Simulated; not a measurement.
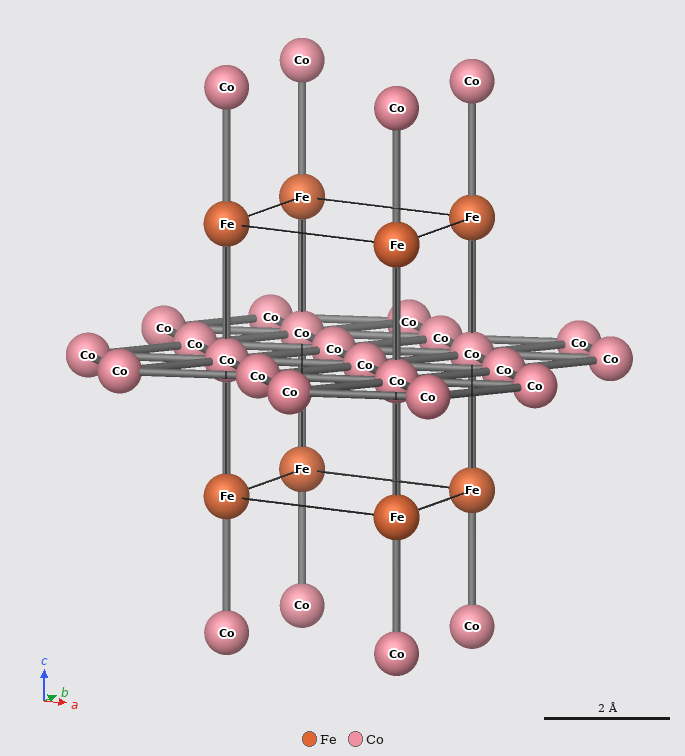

The figure gives a ball-and-stick picture of the atoms, viewed slightly off an axis. The lines enclose the simulation cell; boundary atoms appear with their images. Every bond is drawn to its end, so some atoms lie outside the box.

```xyz
4
Lattice="4.0545 0.0000 0.0000 -2.0272 3.5113 0.0000 0.0000 0.0000 4.4256" Properties=species:S:1:pos:R:3 pbc="T T T"
Fe   -2.0272    3.5113    0.0000
Co    0.0000    2.3409    2.2128
Co    2.0272    1.1704    2.2128
Co    4.0545    0.0000    2.2128
```

Run with an electronic-structure code, DFT PBE, scalar-relativistic, plane waves, PAW and these settings: cutoff 420 eV, Brillouin-zone sampling on a 12×12×10 mesh, Gaussian smearing of 0.1 eV, collinear spins. The state is ferromagnetic.

Q: What charge does Bader's analysis assign to each element?

A: Fe +0.52 e; Co -0.48 to -0.02 e.

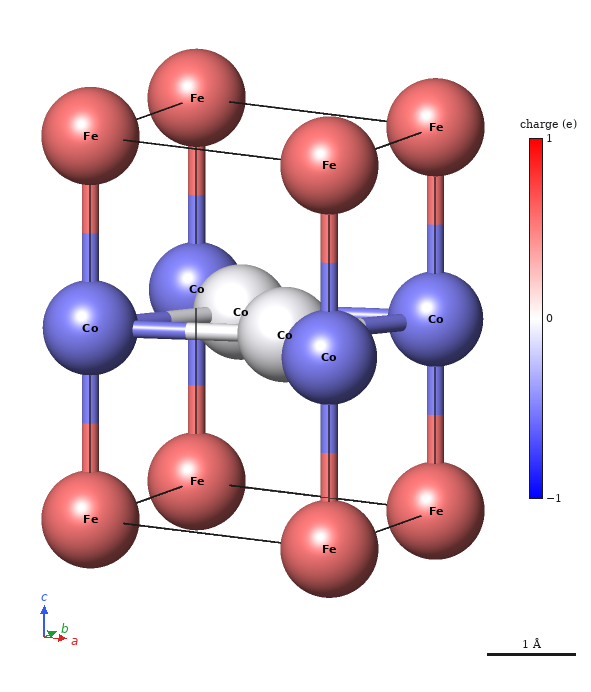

The atoms coloured by those charges.

The structure was taken from a random cell made by a generator, so it need not be a real form of the compound. Earlier steps of the study may have refined or changed the cell and positions. The program was used for an electronic-structure calculation on it.

The run behind this (4 atoms in its input, 2 SCF iterations) took 2.1 min of wall time on one thread of Arm Neoverse V2, with a peak memory of 0.71 GiB. Command: `dft run input.yaml --threads 1 --pin off --max-ram 2560MiB --backend cpu --events-out ev --progress --plain --runs-dir out`. The host was shared, so the time is rough. The program was a development build.
